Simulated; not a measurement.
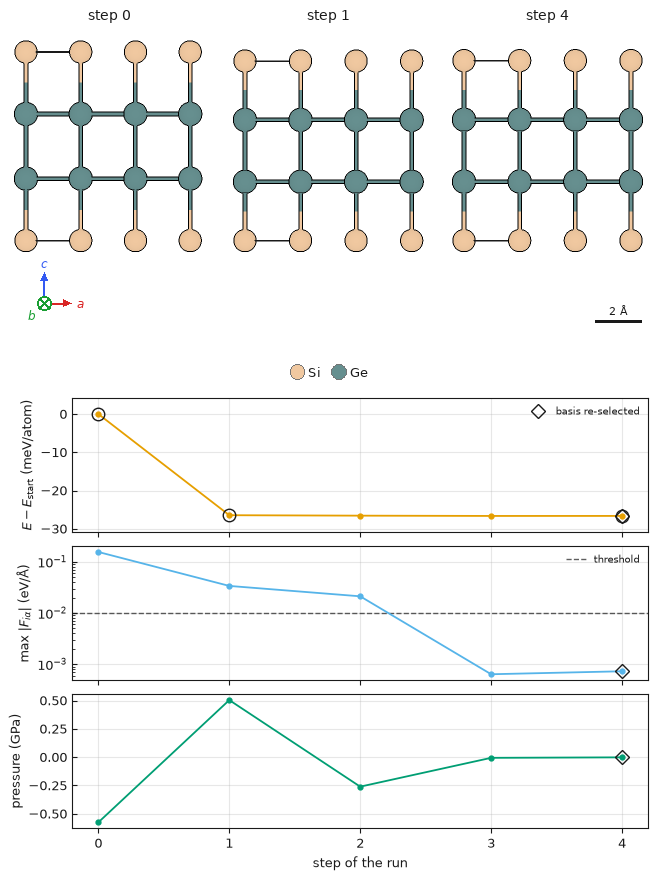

Frames of a relaxation of a crystal of SiGe$_{2}$ (a generated structure, set up in P6/mmm), marked on the history of the run. A ball-and-stick model of the cell of the calculation, repeated 3 × 1 × 1 with one cell outlined, seen along the b axis.

These are results of an electronic-structure code, DFT PBE, scalar-relativistic, plane waves, PAW, not measurements.

The input:
```yaml
crystal:
  lattice:
    - [2.7633700048, 0.0, 0.0]
    - [-1.3816850024, 2.3931486242, 0.0]
    - [0.0, 0.0, 8.2455934722]
  atoms:
    - { symbol: Si, position: [0.0, 0.0, 0.0] }
    - { symbol: Ge, position: [0.0, 0.0, 0.3286948841] }
    - { symbol: Ge, position: [0.0, 0.0, 0.6713051159] }
basis:
  ecutwfc: 420
kpoints:
  mp_grid: { grid: [18, 18, 6] }
hamiltonian:
  xc: pbe
scf:
  occupations: { method: gaussian, width: 0.1 }
output:
  forces: true
  stress: true
  eigenvalues: true
  write_density: true
  write_potential: true
  elf: true
  volumetric_format: npy
relax:
  adjacent_minimum: "off"
  f_tol: 0.01
  max_steps: 80
  cell: { stress_tol: 0.05 }
```

Command:
```bash
dft run input.yaml --threads 1 --pin off --max-ram 2560MiB --backend cpu --events-out ev --progress --plain --runs-dir out
```

Describe the path.

Over 3 accepted moves (4 points after the start) the energy falls by 26.6 meV per atom. The largest force component goes from 0.16 to 0.00073 eV/Å. Pressure: −0.58 GPa at the start and 0.00 GPa at the end. The SCF was repeated once at an unchanged geometry on a basis and grid sized afresh for the cell, which shifted the energy by less than 0.05 meV per atom at most. The largest moves relative to the cell, 0.005 Å, are those of Ge2 and Ge3. Ge2 goes along −c. Si stays in place. The drawn cell changes as follows: a = b 2.763 → 2.811 Å (+1.7 %), c 8.246 → 7.868 Å (−4.6 %); the volume changes by −1.3 %. Some distances before and after: Si1–Ge2 2.710 → 2.581 Å, Ge2–Ge3 2.825 → 2.705 Å, Ge2–Ge2 2.763 → 2.811 Å. The space group stays P6/mmm (No. 191). Cost: 49 s on 1 thread of Arm Neoverse V1, with other jobs on the host, peak memory 0.45 GiB. Energy changes below include the shifts from bases selected anew. From step 0 to 1: volume −1.9 %, energy −26.5 meV per atom. From step 1 to 4: volume +0.7 %, energy −0.2 meV per atom.
